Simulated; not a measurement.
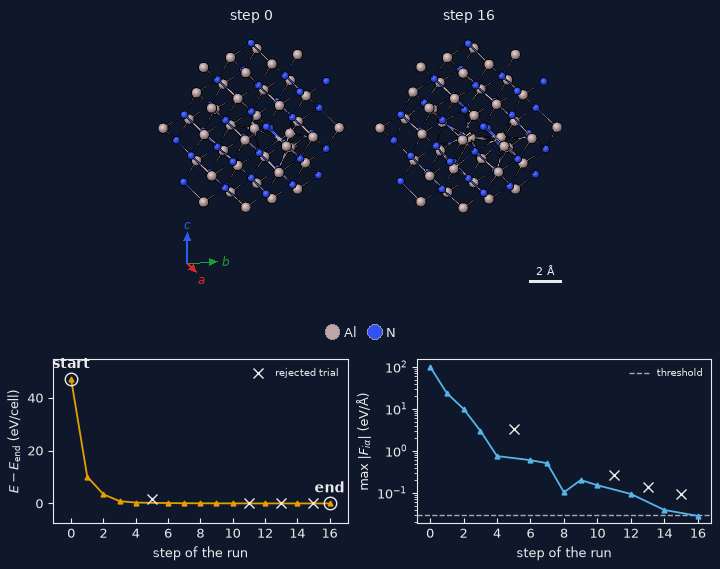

First and last geometry of a relaxation of a defect cell of composition Al33N32, with the history of the run. A ball-and-stick model of the atoms within 5.8 Å of the atom that moves most (axes of the cell of the calculation (origin shifted)), seen slightly off an axis.

Theory: DFT, PBEsol, PAW, plane waves. Settings: plane-wave cutoff 420 eV; k-point mesh 1 × 1 × 1; mesh shifted by (0.25, 0.25, 0.25); collinear spin; atoms relaxed in a fixed cell; force threshold 0.03 eV/Å; at most 80 steps.

> Did the run converge, and what did it change?

It converged. The atom that moves furthest is an Al atom (0.59 Å along −c). By element the largest moves are Al 0.59 Å, N 0.29 Å. The cell doesn't change. Some distances before and after: Al–N 1.098 → 1.806 Å, Al–N 1.103 → 1.776 Å, Al–Al 1.768 → 2.340 Å, Al–Al 1.772 → 2.247 Å. Bond angles that change, for instance: Al–Al–N 91.7° → 65.2°, Al–Al–N 89.0° → 65.3°, Al–N–Al 108.1° → 131.0°. The energy falls by 47.081 eV per cell of the calculation in 12 accepted moves (16 points after the start). The largest force component goes from 100 to 0.028 eV/Å. The line search rejected the trial steps at points 5, 11, 13, 15 of the run, counted from 0. The run took 67 s on 8 threads of AMD EPYC 9R45 96-Core Processor, peak memory 1.7 GiB.

```json
{"step": "0", "E − E(0), meV/atom": "0.00", "largest force component, eV/Å": "101.4000", "note": ""}
{"step": "1", "E − E(0), meV/atom": "-569.05", "largest force component, eV/Å": "23.8100", "note": ""}
{"step": "2", "E − E(0), meV/atom": "-671.04", "largest force component, eV/Å": "10.0400", "note": ""}
{"step": "3", "E − E(0), meV/atom": "-711.13", "largest force component, eV/Å": "3.0420", "note": ""}
{"step": "4", "E − E(0), meV/atom": "-719.30", "largest force component, eV/Å": "0.7544", "note": ""}
{"step": "5", "E − E(0), meV/atom": "-697.44", "largest force component, eV/Å": "3.3660", "note": "rejected"}
{"step": "6", "E − E(0), meV/atom": "-722.20", "largest force component, eV/Å": "0.6021", "note": ""}
{"step": "7", "E − E(0), meV/atom": "-723.12", "largest force component, eV/Å": "0.5085", "note": ""}
{"step": "8", "E − E(0), meV/atom": "-723.55", "largest force component, eV/Å": "0.1034", "note": ""}
{"step": "9", "E − E(0), meV/atom": "-723.72", "largest force component, eV/Å": "0.2023", "note": ""}
{"step": "10", "E − E(0), meV/atom": "-723.95", "largest force component, eV/Å": "0.1524", "note": ""}
{"step": "11", "E − E(0), meV/atom": "-723.80", "largest force component, eV/Å": "0.2687", "note": "rejected"}
{"step": "12", "E − E(0), meV/atom": "-724.21", "largest force component, eV/Å": "0.0944", "note": ""}
{"step": "13", "E − E(0), meV/atom": "-724.20", "largest force component, eV/Å": "0.1360", "note": "rejected"}
{"step": "14", "E − E(0), meV/atom": "-724.31", "largest force component, eV/Å": "0.0392", "note": ""}
{"step": "15", "E − E(0), meV/atom": "-724.31", "largest force component, eV/Å": "0.0931", "note": "rejected"}
{"step": "16", "E − E(0), meV/atom": "-724.32", "largest force component, eV/Å": "0.0284", "note": ""}
```
